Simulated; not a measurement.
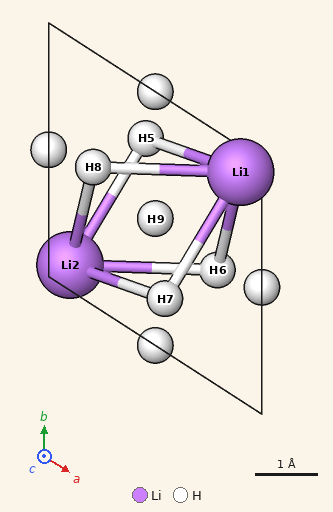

Starting structure of a crystal of Li2H7 (a generated structure, set up in C2/m) (coarse preliminary run). The picture is a ball-and-stick view of the cell of the calculation, seen along the c axis.

Method: DFT PBE, scalar-relativistic, plane waves, PAW.

Input
```yaml
crystal:
  lattice:
    - [2.05500986, -3.62459345, 0.0]
    - [2.05500986, 3.62459345, 0.0]
    - [-1.52334137, 0.0, 5.29905459]
  atoms:
    - { symbol: Li, position: [0.89964999, 0.89964999, 0.23185801] }
    - { symbol: Li, position: [0.10035001, 0.10035001, 0.76814199] }
    - { symbol: H, position: [0.5, 0.0, 0.5] }
    - { symbol: H, position: [0.0, 0.5, 0.5] }
    - { symbol: H, position: [0.4551, 0.79115304, 0.84506399] }
    - { symbol: H, position: [0.79115304, 0.4551, 0.84506399] }
    - { symbol: H, position: [0.5449, 0.20884696, 0.15493601] }
    - { symbol: H, position: [0.20884696, 0.5449, 0.15493601] }
    - { symbol: H, position: [0.5, 0.5, 0.5] }
basis:
  ecutwfc: 420
kpoints:
  mp_grid: { grid: [6, 6, 4] }
hamiltonian:
  xc: pbe
scf:
  occupations: { method: gaussian, width: 0.1 }
  lower_state_search: "off"
output:
  forces: true
  stress: true
  eigenvalues: true
relax:
  adjacent_minimum: "off"
  f_tol: 0.04
  max_steps: 70
  cell: { stress_tol: 0.4 }
```

Command:
```bash
dft run input.yaml --threads 1 --pin off --max-ram 2560MiB --backend cpu --events-out ev --progress --plain --runs-dir out
```

**Where does the relaxation end?**

The largest moves relative to the cell, 0.77 Å, are those of H5, H6, H7 and H8. H7 goes along [−2 0 −1]. Largest moves by element: H 0.77 Å, Li 0.40 Å. Cell: a = b 4.167 → 3.335 Å (−20.0 %), c 5.514 → 5.549 Å (+0.6 %), α 97.8° → 99.1°, β 97.8° → 99.1°, γ 120.9° → 96.4°. Volume −24.6 %. Among the contacts that change: H5–H6 2.436 → 0.830 Å, Li1–H7 2.403 → 3.117 Å, Li1–H3 2.523 → 1.930 Å, Li1–Li2 2.842 → 2.277 Å. New near contacts form: Li1–H3 (2.52 → 1.93 Å), Li1–H4 (2.52 → 1.93 Å), Li2–H3 (2.52 → 1.93 Å), Li2–H4 (2.52 → 1.93 Å). The space group stays C2/m (No. 12). Over 19 accepted moves (21 points after the start) the energy falls by 693 meV per atom. The largest force component goes from 0.21 to 0.011 eV/Å. The pressure goes from −12.12 to −0.03 GPa. The line search rejected the trial step at point 19 of the run, counted from 0. At 1 point the geometry stayed and the basis and grid were re-selected for the new cell (energy shift of less than 0.05 meV per atom at most each time).

Step by step:

```
step  E − E(0), meV/atom  largest force component, eV/Å  pressure, GPa  volume, Å³/atom                      note
   0                0.00                         0.2057         -12.12            8.771                          
   1              -82.70                         0.2104         -11.72            7.763                          
   2             -153.61                         0.2507         -10.46            6.901                          
   3             -215.42                         0.5103          -8.34            6.233                          
   4             -291.06                         0.9503          -5.94            5.775                          
   5             -391.19                         1.3903          -3.28            5.424                          
   6             -497.61                         1.5397           0.17            5.126                          
   7             -609.51                         0.6620           5.94            5.014                          
   8             -619.42                         2.2650           6.90            5.539                          
   9             -641.05                         0.5277          -3.02            6.384                          
  10             -658.00                         0.3754           0.34            5.930                          
  11             -675.28                         0.1287           1.99            6.018                          
  12             -685.28                         0.2595           2.01            6.173                          
  13             -686.89                         0.3412          -0.10            6.592                          
  14             -690.90                         0.0367          -0.39            6.708                          
  15             -691.38                         0.0266          -0.13            6.606                          
  16             -691.71                         0.0274           0.03            6.572                          
  17             -692.53                         0.0541           0.42            6.442                          
  18             -693.05                         0.0241           0.16            6.553                          
  19             -692.49                         0.0651           0.31            6.596                  rejected
  20             -693.09                         0.0103          -0.05            6.617                          
  21             -693.12                         0.0108          -0.03            6.617  same geometry, new basis
```

The structure at the end:

```
CELL_PARAMETERS angstrom
2.22256 -2.48496 0.06547
2.22256 2.48496 0.06547
-1.47873 0.00000 5.34815
ATOMIC_POSITIONS crystal
Li 0.97357 0.97357 0.29078
Li 0.02643 0.02643 0.70922
H 0.50000 0.00000 0.50000
H 0.00000 0.50000 0.50000
H 0.64548 0.81245 0.94750
H 0.81245 0.64548 0.94750
H 0.35452 0.18754 0.05250
H 0.18754 0.35452 0.05250
H 0.50000 0.50000 0.50000
```

After the run, drawn alike:

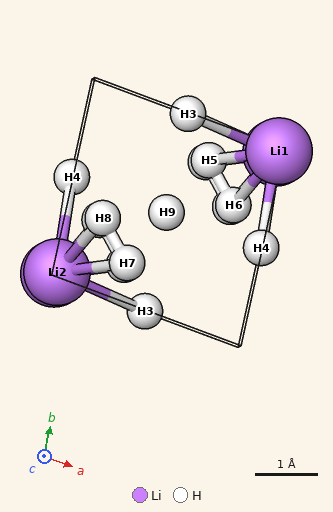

Timing: the PBE cell relaxation behind this (9 atoms in its input) took 74 s of wall time on one thread of Intel Xeon at 2.7 GHz, with a peak memory of 0.38 GiB. The host was shared, so the time is rough. The program was a development build.
